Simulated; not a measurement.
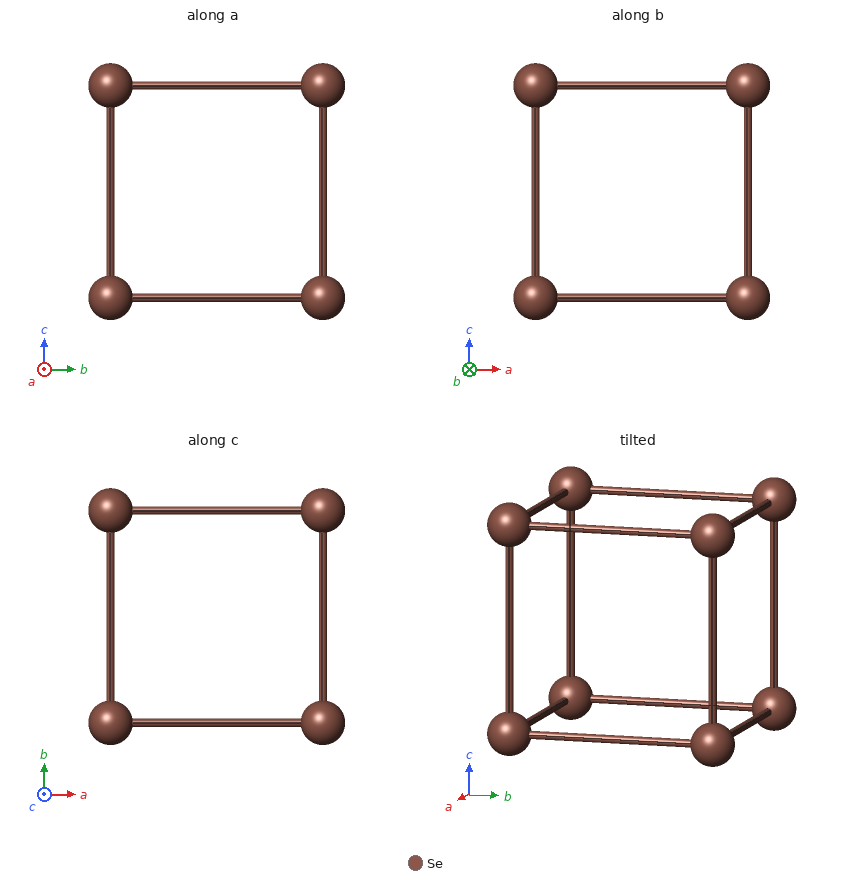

Crystal structure, ball-and-stick style, seen along the a axis, along the b axis, along the c axis and slightly off an axis. The parallelepiped is the conventional unit cell.

Lattice parameters: a = 2.855 Å, b = 2.855 Å, c = 2.855 Å, α = 90.00°, β = 90.00°, γ = 90.00°. Put a along x and b in the xy plane.

**Record the structure as a POSCAR file.**

```
Se
1.0
     2.855    0.000    0.000
     0.000    2.855    0.000
     0.000    0.000    2.855
Se
1
Direct
  0.0000 0.0000 0.0000
```

Its origin is a structure type filled with this element by a generator (whether the element takes this form wasn't checked). It is drawn as it came out of a relaxation with the program, DFT, RPBE, plane waves (420 eV) with PAW, scalar-relativistic.

Run time: the RPBE relaxation behind this took 2.3 s of wall time on 2 threads of Arm Neoverse V1. The host was shared, and the program was a development build.
